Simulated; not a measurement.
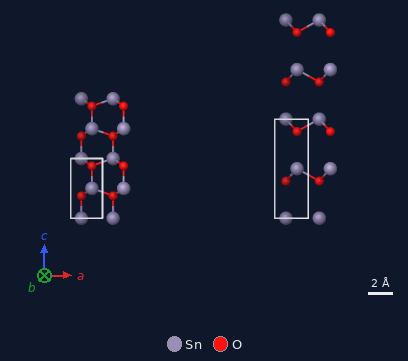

Two geometries of crystalline SnO (built on the wurtzite type), drawn at one scale. One is the start of a relaxation, the other its converged end. Style: ball-and-stick. Shown: the cell of the calculation, repeated 2 × 1 × 2 with one cell outlined, along the b axis.

All numbers below come from DFT, PBEsol, plane waves, PAW. Set-up: plane-wave cutoff 420 eV; k-point mesh 9 × 9 × 4; occupations fermi dirac; smearing width 0.03 eV; no spin polarisation; cell and atoms relaxed; force threshold 0.01 eV/Å; at most 120 steps.

> Which geometry has the lower energy?

The right one is the relaxed one. After 27 accepted moves (32 points after the start) the energy has fallen by 9.406 eV per cell of the calculation. Largest force component: 0.77 eV/Å at the start, 0.00024 eV/Å at the end. Pressure: 134.08 GPa at the start and 0.01 GPa at the end. At 5 points the geometry stayed and the basis and grid were re-selected for the new cell (energy shift of 0.790 eV per cell of the calculation at most each time). The largest moves relative to the cell, 0.005 Å, are those of Sn and O atoms. By element the largest moves are O 0.005 Å, Sn 0.005 Å. The drawn cell changes as follows: a = b 3.130 → 3.291 Å (+5.1 %), c 5.111 → 8.475 Å (+65.8 %); the volume changes by +83.3 %. Near-neighbour distances that change, for instance: O–Sn 1.917 → 3.168 Å, O–Sn 1.917 → 2.180 Å. Near contacts open: O–Sn (1.92 → 3.17 Å). Among the angles between lasting bonds that change: Sn–O–Sn 109.5° → 98.0°, O–Sn–O 109.5° → 98.0°. The space group stays P6_3mc (No. 186).

Run time: the PBEsol relaxation behind this (4 atoms in its input) took 51 s on 2 threads of AMD EPYC 7R13 (Zen 3), with a peak memory of 0.59 GiB. Command: `dft run input.yaml --threads 2 --pin off --max-ram 20275MiB --backend cpu --events-out ev --progress --plain --runs-dir out`. The host was shared with other jobs. The program was a development build.
